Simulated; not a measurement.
# The perfect GaP wire along [110], 42 atoms a period, H-terminated

Wanted: the relaxed geometry and the bands of the GaP wire along [110], 42 atoms a period, H-terminated.

Calculated with an electronic-structure code; DFT PBE, plane waves, PAW; relaxation of a wire's period; PAW set soft_1, in the first sound run; inputs show where later runs differ.

## 1. Set-up

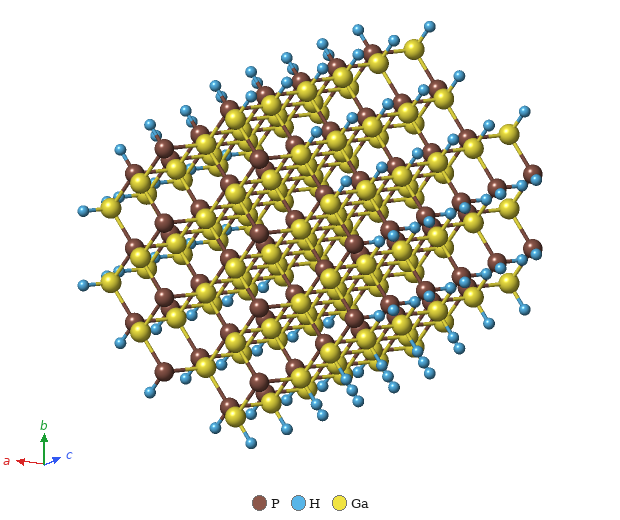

Start, viewed at a slant to the c axis; phosphorus brown, hydrogen blue, gallium yellow. 1×1×5 cells are drawn. Some periodic images of atoms are drawn too.

The cell holds 62 atoms: 21 P, 20 H and 21 Ga. Its edges and angles: a = 23.690 Å, b = 24.965 Å, c = 3.896 Å, α = 90.0°, β = 90.0°, γ = 90.0°. Vacuum lies along a and b. The structure's axis is c.

## 2. Relaxing the period

Band widths follow the bond lengths, so the wire is relaxed first. The atoms and the third cell vector are free; the box across stays fixed as vacuum. A Fermi-Dirac smearing is set since the result may be a metal. The pressure printed is a third of the stress's trace over the whole box, vacuum included; only the stress along the axis is relaxed.

input.yaml

```yaml
crystal:
  lattice:
    - [23.69, 0.0, 0.0]
    - [0.0, 24.965, 0.0]
    - [0.0, 0.0, 3.8961583643]
  atoms:
    - { symbol: P, position: [0.17837108, 0.421962834, 0.0] }
    - { symbol: H, position: [0.198011712, 0.292255492, 0.0] }
    - { symbol: Ga, position: [0.236517977, 0.343930421, 0.0] }
    - { symbol: Ga, position: [0.236517977, 0.499995246, 0.0] }
    - { symbol: P, position: [0.41095867, 0.265898008, 0.0] }
    - { symbol: P, position: [0.41095867, 0.421962834, 0.0] }
    - { symbol: H, position: [0.430599302, 0.863799826, 0.0] }
    - { symbol: Ga, position: [0.469105567, 0.343930421, 0.0] }
    - { symbol: Ga, position: [0.469105567, 0.187865596, 0.0] }
    - { symbol: Ga, position: [0.469105567, 0.499995246, 0.0] }
    - { symbol: P, position: [0.643546259, 0.265898008, 0.0] }
    - { symbol: P, position: [0.643546259, 0.421962834, 0.0] }
    - { symbol: H, position: [0.678396867, 0.219128927, 0.0] }
    - { symbol: Ga, position: [0.701693157, 0.343930421, 0.0] }
    - { symbol: Ga, position: [0.701693157, 0.499995246, 0.0] }
    - { symbol: H, position: [0.856493217, 0.421962834, 0.168888049] }
    - { symbol: H, position: [0.856493217, 0.578027659, 0.168888049] }
    - { symbol: H, position: [0.143520473, 0.421962834, 0.299677272] }
    - { symbol: H, position: [0.143520473, 0.578027659, 0.299677272] }
    - { symbol: P, position: [0.294664875, 0.343930421, 0.5] }
    - { symbol: P, position: [0.294664875, 0.656060072, 0.5] }
    - { symbol: P, position: [0.294664875, 0.499995246, 0.5] }
    - { symbol: H, position: [0.314305507, 0.21422308, 0.5] }
    - { symbol: H, position: [0.314305507, 0.785767413, 0.5] }
    - { symbol: Ga, position: [0.352811772, 0.265898008, 0.5] }
    - { symbol: Ga, position: [0.352811772, 0.421962834, 0.5] }
    - { symbol: Ga, position: [0.352811772, 0.578027659, 0.5] }
    - { symbol: Ga, position: [0.352811772, 0.734092484, 0.5] }
    - { symbol: P, position: [0.527252465, 0.343930421, 0.5] }
    - { symbol: P, position: [0.527252465, 0.187865596, 0.5] }
    - { symbol: P, position: [0.527252465, 0.656060072, 0.5] }
    - { symbol: P, position: [0.527252465, 0.499995246, 0.5] }
    - { symbol: P, position: [0.527252465, 0.812124897, 0.5] }
    - { symbol: H, position: [0.562103072, 0.141096515, 0.5] }
    - { symbol: H, position: [0.562103072, 0.858893978, 0.5] }
    - { symbol: Ga, position: [0.585399362, 0.265898008, 0.5] }
    - { symbol: Ga, position: [0.585399362, 0.421962834, 0.5] }
    - { symbol: Ga, position: [0.585399362, 0.578027659, 0.5] }
    - { symbol: Ga, position: [0.585399362, 0.734092484, 0.5] }
    - { symbol: P, position: [0.759840054, 0.343930421, 0.5] }
    - { symbol: P, position: [0.759840054, 0.656060072, 0.5] }
    - { symbol: P, position: [0.759840054, 0.499995246, 0.5] }
    - { symbol: H, position: [0.794690661, 0.29716134, 0.5] }
    - { symbol: H, position: [0.794690661, 0.702829153, 0.5] }
    - { symbol: Ga, position: [0.817986952, 0.421962834, 0.5] }
    - { symbol: Ga, position: [0.817986952, 0.578027659, 0.5] }
    - { symbol: H, position: [0.143520473, 0.421962834, 0.700322728] }
    - { symbol: H, position: [0.143520473, 0.578027659, 0.700322728] }
    - { symbol: H, position: [0.856493217, 0.421962834, 0.831111951] }
    - { symbol: H, position: [0.856493217, 0.578027659, 0.831111951] }
    - { symbol: P, position: [0.17837108, 0.578027659, 0.0] }
    - { symbol: H, position: [0.198011712, 0.707735001, 0.0] }
    - { symbol: Ga, position: [0.236517977, 0.656060072, 0.0] }
    - { symbol: P, position: [0.41095867, 0.578027659, 0.0] }
    - { symbol: P, position: [0.41095867, 0.734092484, 0.0] }
    - { symbol: H, position: [0.430599302, 0.136190667, 0.0] }
    - { symbol: Ga, position: [0.469105567, 0.656060072, 0.0] }
    - { symbol: Ga, position: [0.469105567, 0.812124897, 0.0] }
    - { symbol: P, position: [0.643546259, 0.578027659, 0.0] }
    - { symbol: P, position: [0.643546259, 0.734092484, 0.0] }
    - { symbol: H, position: [0.678396867, 0.780861566, 0.0] }
    - { symbol: Ga, position: [0.701693157, 0.656060072, 0.0] }
kpoints:
  mp_grid: { grid: [1, 1, 21] }
scf:
  occupations: { method: fermi_dirac, width: 0.05 }
hamiltonian:
  xc: pbe
  pseudopotentials: { kind: paw, paw: { folder: soft_1 } }
relax:
  cell: { fix: [a, b, alpha, beta, gamma] }
  max_steps: 45
  f_tol: 0.03
```

Command:

```bash
$ dft run input.yaml --threads 16 --pin off --max-ram 61440MiB --backend cuda --events-out ev --progress --plain --runs-dir out --max-vram 78GiB
```

Numbers of over 12 decimals in the logs are rounded to 6 here.

Output:

```text
Engine: dft, aarch64-unknown-linux-gnu
Pseudopotentials: kind: paw
Pseudopotential: P, paw, valence charge 5, recommended cutoff 420 eV (normal), soft_1/P.paw
Pseudopotential: H, paw, valence charge 1, recommended cutoff 420 eV (normal), soft_1/H.paw
Pseudopotential: Ga, paw, valence charge 13, recommended cutoff 420 eV (normal), soft_1/Ga.paw
Functional definition: PBE
  parameter kappa = 0.804
  parameter beta = 0.066725
  exchange = pbe_x(kappa = kappa, mu = beta*pi^2/3)
  correlation = pbe_c(beta = beta)
[...]
Crystal: 62 atoms, lattice volume = 2304.269 Å³
Basis set: ecut = 420 eV, 45197 PW (Γ), exchange–correlation on 320×360×54 points (8 copies of the dense FFT grid, shifted against one another)
Bands: 261, of which v1, the nominal top of the filled ones, is band 199 counted from 1 (198 counted from 0)
Symmetry: 4 space group operations
Space group: Pmm2 (ITA 25), of the structure as read, at distance tolerance 1.3e-4 Å
k-points: 11 of 21
Non-local potential: P, projectors of the file, l = 0: 2, l = 1: 2, l = 2: 1
Non-local potential: H, projectors of the file, l = 0: 2, l = 1: 1
Non-local potential: Ga, projectors of the file, l = 0: 2, l = 1: 2, l = 2: 3, l = 3: 1
PAW form: soft (Blöchl's): semilocal exchange-correlation on the pseudo side does not see the compensation charge
PAW one-centre angular grid: P, 110 points (default); XC on 64 Gauss nodes
PAW one-centre angular grid: H, 110 points (default); XC on 64 Gauss nodes
PAW one-centre angular grid: Ga, 590 points (default); XC on 64 Gauss nodes
Initial density: superposition of atomic densities (neutral atoms: chi_scale 0, normalization atom)
Initial wavefunctions: pseudopotential atomic-orbital guess
[...]
Functional: x = pbe(κ = 0.804, μ = 0.219515), c = pbe(β = 0.066725)
SCF iter   1: F=—  HF=-95650.971024 eV  |F-HF|=—  |Δ(HF+E_count)|=         —  Δρ=3.86e-2  dr2=3.78e1  ethr=3.10e-3  ⟨swp⟩=9.5  Hψ=14920  notcnv=0  defer=154
preconditioner: auto → Resta (q_TF=auto, 2.036 Å⁻¹)  ε∞=2.3  [insulator: Δε(μ)=1.893 eV  Ē_g=13.665 eV  σ=0.050 eV  W_gap=1.00  n_scr=336 (ndim 8)  ℏωp=15.4 eV  f_vac=0.502  D(μ)=0.00/eV (n_scr^D=0)  ε∞_Penn≈2.3  vacuum switching on, ρ_ref=1.4e-2 e/Å³]
SCF iter   2: F=—  HF=-95642.095022 eV  |F-HF|=—  |Δ(HF+E_count)|=    8.88e0  Δρ=1.84e-2  dr2=1.38e1  ethr=3.10e-3  ⟨swp⟩=4.1  Hψ=6201  notcnv=0  defer=574
preconditioner: auto → LDOS  [metal: Δε(μ)=0.044 eV  Ē_g=13.989 eV  σ=0.050 eV  W_gap=0.22  n_scr=336 (ndim 8)  ℏωp=15.4 eV  f_vac=0.513  D(μ)=7.23/eV (n_scr^D=24)  β→1.0]
SCF iter   3: F=—  HF=-95641.144917 eV  |F-HF|=—  |Δ(HF+E_count)|=   9.50e-1  Δρ=5.26e-3  dr2=4.38e0  ethr=3.10e-3  ⟨swp⟩=3.3  Hψ=4420  notcnv=0  defer=443
[...]
SCF iter  15: F=-95640.359588 eV  HF=-95640.359587 eV  |F-HF|=1.93e-8  |Δ(HF+E_count)|=   4.85e-8  Δρ=1.13e-6  dr2=8.87e-8  ethr=2.51e-11  ⟨swp⟩=3.1  Hψ=10940  notcnv=0
SCF 1 converged in 15 iterations: F = -95640.359588 eV  dr2 = 8.87e-8
  greatest PAW one-centre occupation: 0.994 electrons in one spin orbital (limit 2), on the Ga atom at site 2 (counted from 0), in its partial waves of l = 2
relax step   1: F+E_penalty+E_count = -95640.35958751 eV  Δ(F+E_penalty+E_count) = +0.000e0 eV  max|allowed force component| = 1.009e0 eV/Å  Δτ_max = 0.0000 Å  P = +0.186 GPa  Ω = 2304.269 Å³  fix = [a, b, alpha, beta, gamma]  reactions: a -0.037, b -0.111 GPa  (15 SCF iters, dr2 threshold 1.00e-7 eV, accepted)
[...]
Crystal: 62 atoms, lattice volume = 2347.430 Å³
Basis set: ecut = 420 eV, 45993 PW (Γ), exchange–correlation on 320×360×54 points (8 copies of the dense FFT grid, shifted against one another)
[...]
iter 1 solved again at ethr=3.52e-4 eV; its pass at ethr=3.10e-3 eV (dr2=1.40e0 eV) is discarded
[...]
SCF iter   9: F=-95641.389223 eV  HF=-95641.389218 eV  |F-HF|=4.99e-6  |Δ(HF+E_count)|=   5.22e-6  Δρ=1.21e-5  dr2=2.97e-6  ethr=1.56e-9  ⟨swp⟩=3.8  Hψ=10178  notcnv=0
SCF 2 converged in 9 iterations: F = -95641.389223 eV  dr2 = 2.97e-6
  greatest PAW one-centre occupation: 0.995 electrons in one spin orbital (limit 2), on the Ga atom at site 2 (counted from 0), in its partial waves of l = 2
relax step   2: F+E_penalty+E_count = -95641.38922314 eV  Δ(F+E_penalty+E_count) = -1.030e0 eV  max|allowed force component| = 5.913e-1 eV/Å  Δτ_max = 0.1939 Å  P = -0.094 GPa  Ω = 2347.430 Å³  energy of the carried Pulay correction = -6.190e-3 eV  fix = [a, b, alpha, beta, gamma]  reactions: a -0.232, b +0.081 GPa  (9 SCF iters, dr2 threshold 6.20e-6 eV, accepted)
[...]
relax step   3: F+E_penalty+E_count = -95641.47000463 eV  Δ(F+E_penalty+E_count) = -8.078e-2 eV  max|allowed force component| = 2.190e-1 eV/Å  Δτ_max = 0.0766 Å  P = -0.043 GPa  Ω = 2349.268 Å³  energy of the carried Pulay correction = -6.451e-3 eV  fix = [a, b, alpha, beta, gamma]  reactions: a -0.063, b +0.013 GPa  (7 SCF iters, dr2 threshold 6.20e-6 eV, accepted)
[...]
relax step   4: F+E_penalty+E_count = -95641.48115504 eV  Δ(F+E_penalty+E_count) = -1.115e-2 eV  max|allowed force component| = 6.936e-2 eV/Å  Δτ_max = 0.0853 Å  P = +0.009 GPa  Ω = 2348.140 Å³  energy of the carried Pulay correction = -6.291e-3 eV  fix = [a, b, alpha, beta, gamma]  reactions: a -0.012, b +0.017 GPa  (8 SCF iters, dr2 threshold 3.00e-6 eV, accepted)
[...]
relax step   5: F+E_penalty+E_count = -95641.48718387 eV  Δ(F+E_penalty+E_count) = -6.029e-3 eV  max|allowed force component| = 3.135e-2 eV/Å  Δτ_max = 0.0264 Å  P = -0.010 GPa  Ω = 2349.058 Å³  energy of the carried Pulay correction = -6.421e-3 eV  fix = [a, b, alpha, beta, gamma]  reactions: a -0.025, b -0.000 GPa  (8 SCF iters, dr2 threshold 3.01e-7 eV, accepted)
[...]
relax step   6: F+E_penalty+E_count = -95641.48760466 eV  Δ(F+E_penalty+E_count) = -4.208e-4 eV  max|allowed force component| = 4.748e-3 eV/Å  Δτ_max = 0.0060 Å  P = -0.007 GPa  Ω = 2348.607 Å³  energy of the carried Pulay correction = -6.357e-3 eV  fix = [a, b, alpha, beta, gamma]  reactions: a -0.026, b +0.005 GPa  (7 SCF iters, dr2 threshold 6.14e-8 eV, accepted)
[...]
relax step   7: F+E_penalty+E_count = -95641.49426694 eV  Δ(F+E_penalty+E_count) = -6.662e-3 eV  max|allowed force component| = 4.724e-3 eV/Å  Δτ_max = 0.0000 Å  P = -0.005 GPa  Ω = 2348.607 Å³  fix = [a, b, alpha, beta, gamma]  reactions: a -0.026, b +0.005 GPa  stress off target by 4.06e-3 GPa on what of the cell is left free  SCF on the basis re-selected at this cell (its energy is not comparable with the rows above)  (11 SCF iters)
[...]
atoms:
    - { symbol: P, position: [0.188078, 0.419652, 0] }
    - { symbol: H, position: [0.195796, 0.288266, 0] }
    - { symbol: Ga, position: [0.240489, 0.334195, 0] }
    - { symbol: Ga, position: [0.243203, 0.5, 0] }
    - { symbol: P, position: [0.410118, 0.265279, 0] }
    - { symbol: P, position: [0.411043, 0.421455, 0] }
    - { symbol: H, position: [0.429913, 0.868015, 0] }
    - { symbol: Ga, position: [0.468387, 0.342284, 0] }
    - { symbol: Ga, position: [0.464449, 0.185275, 0] }
    - { symbol: Ga, position: [0.469243, 0.5, 0] }
    - { symbol: P, position: [0.639006, 0.270854, 0] }
    - { symbol: P, position: [0.642344, 0.423551, 0] }
    - { symbol: H, position: [0.672813, 0.223621, 0] }
    - { symbol: Ga, position: [0.701492, 0.346943, 0] }
    - { symbol: Ga, position: [0.705338, 0.5, 0] }
    - { symbol: H, position: [0.859230, 0.420902, 0.173598] }
    - { symbol: H, position: [0.859230, 0.579098, 0.173598] }
    - { symbol: H, position: [0.148226, 0.423511, 0.265614] }
    - { symbol: H, position: [0.148226, 0.576489, 0.265614] }
    - { symbol: P, position: [0.296024, 0.342072, 0.5] }
    - { symbol: P, position: [0.296024, 0.657928, 0.5] }
    - { symbol: P, position: [0.298137, 0.5, 0.5] }
    - { symbol: H, position: [0.313319, 0.211244, 0.5] }
    - { symbol: H, position: [0.313319, 0.788756, 0.5] }
    - { symbol: Ga, position: [0.352817, 0.261531, 0.5] }
    - { symbol: Ga, position: [0.354539, 0.419356, 0.5] }
    - { symbol: Ga, position: [0.354539, 0.580644, 0.5] }
    - { symbol: Ga, position: [0.352817, 0.738469, 0.5] }
    - { symbol: P, position: [0.525764, 0.345071, 0.5] }
    - { symbol: P, position: [0.521974, 0.191597, 0.5] }
    - { symbol: P, position: [0.525764, 0.654929, 0.5] }
    - { symbol: P, position: [0.526118, 0.5, 0.5] }
    - { symbol: P, position: [0.521974, 0.808403, 0.5] }
    - { symbol: H, position: [0.558560, 0.146265, 0.5] }
    - { symbol: H, position: [0.558560, 0.853735, 0.5] }
    - { symbol: Ga, position: [0.582269, 0.267016, 0.5] }
    - { symbol: Ga, position: [0.585632, 0.422563, 0.5] }
    - { symbol: Ga, position: [0.585632, 0.577437, 0.5] }
    - { symbol: Ga, position: [0.582269, 0.732984, 0.5] }
    - { symbol: P, position: [0.757117, 0.350674, 0.5] }
    - { symbol: P, position: [0.757117, 0.649326, 0.5] }
    - { symbol: P, position: [0.760951, 0.5, 0.5] }
    - { symbol: H, position: [0.786966, 0.301041, 0.5] }
    - { symbol: H, position: [0.786966, 0.698959, 0.5] }
    - { symbol: Ga, position: [0.824576, 0.425134, 0.5] }
    - { symbol: Ga, position: [0.824576, 0.574866, 0.5] }
    - { symbol: H, position: [0.148226, 0.423511, 0.734386] }
    - { symbol: H, position: [0.148226, 0.576489, 0.734386] }
    - { symbol: H, position: [0.859230, 0.420902, 0.826402] }
    - { symbol: H, position: [0.859230, 0.579098, 0.826402] }
    - { symbol: P, position: [0.188078, 0.580348, 0] }
    - { symbol: H, position: [0.195796, 0.711734, 0] }
    - { symbol: Ga, position: [0.240489, 0.665805, 0] }
    - { symbol: P, position: [0.411043, 0.578545, 0] }
    - { symbol: P, position: [0.410118, 0.734721, 0] }
    - { symbol: H, position: [0.429913, 0.131985, 0] }
    - { symbol: Ga, position: [0.468387, 0.657716, 0] }
    - { symbol: Ga, position: [0.464449, 0.814725, 0] }
    - { symbol: P, position: [0.642344, 0.576449, 0] }
    - { symbol: P, position: [0.639006, 0.729146, 0] }
    - { symbol: H, position: [0.672813, 0.776379, 0] }
    - { symbol: Ga, position: [0.701492, 0.653057, 0] }
```

Run time: 26 s. Hardware: 1 × NVIDIA GB200 with 16 threads of Arm Neoverse V2, shared host; peak memory 1.8 GiB; 3 min of CPU time.

Step by step:

```
step  energy less that of the first step (eV)  largest force component (eV/Å)  pressure (GPa)  volume (Å³)
   1                                   0.0000                          1.0095            0.19      2304.27
   2                                  -1.0296                          0.5913           -0.09      2347.43
   3                                  -1.1104                          0.2190           -0.04      2349.27
   4                                  -1.1216                          0.0694            0.01      2348.14
   5                                  -1.1276                          0.0314           -0.01      2349.06
   6                                  -1.1280                          0.0047           -0.01      2348.61
   7                                  -1.1347                          0.0047           -0.01      2348.61
```

Forces are held to the 4 operations that the run works with; a distortion that breaks them can't arise in this run.

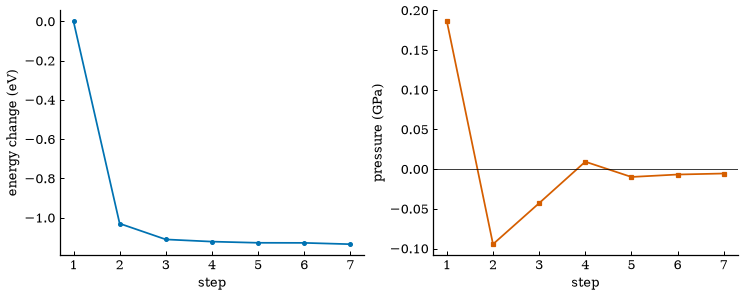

Energy and pressure along the relaxation.

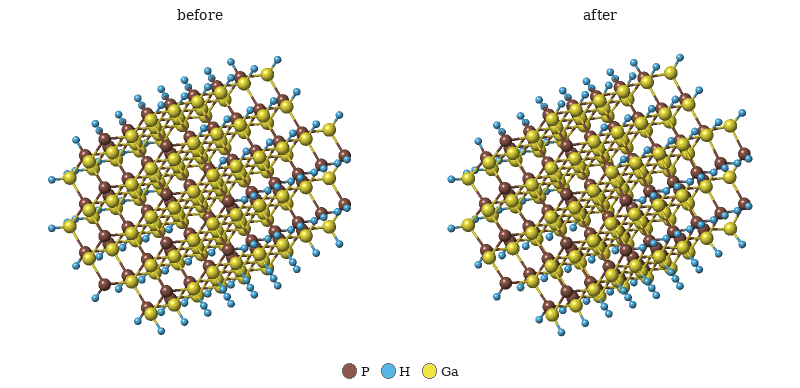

The structure before and after the relaxation, drawn at the same scale.

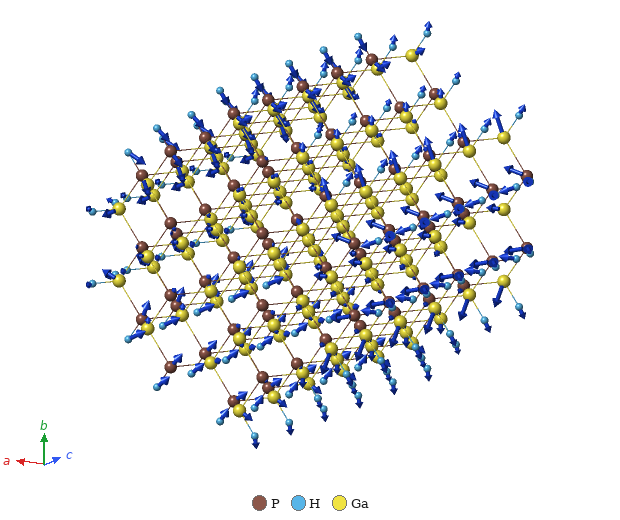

Displacements in the relaxation, exaggerated, measured against the changing cell; the longest in the cell stands for 0.26 Å. 1×1×5 cells are drawn. Some periodic images of atoms are drawn too.

```
cell as run  before  after  change
      c (Å)   3.896  3.971  +1.9 %
```

The atoms that moved most (Å, along periodic axes as changes of fractional coordinates times the final cell, across vacuum about the mean position):

```
atom      dx      dy     dz  length
 Ga3   0.094  -0.243  0.000   0.261
Ga53   0.094   0.243  0.000   0.261
  P1   0.230  -0.058  0.000   0.237
 P51   0.230   0.058  0.000   0.237
 H44  -0.183  -0.097  0.000   0.207
 H43  -0.183   0.097  0.000   0.207
 P41  -0.065  -0.168  0.000   0.180
 P40  -0.065   0.168  0.000   0.180
```

Numbers from this step:

```yaml
energy_at_zero_smearing: -95641.4905 eV
cell_length_along_the_wire: 3.971 Å
```

The cell's length comes to 3.971 Å with spin left out.

[end of part 1 of 3]

[Logs are printed without paths, hosts, clocks, repeated set-up lines and the standing remarks that a program may print on its own settings, such as how far it seeks lower states.]

[Hosts, paths, dates, database ids (printed as entryN), source tags and the programs' standing remarks are cut or masked in the printed files.]
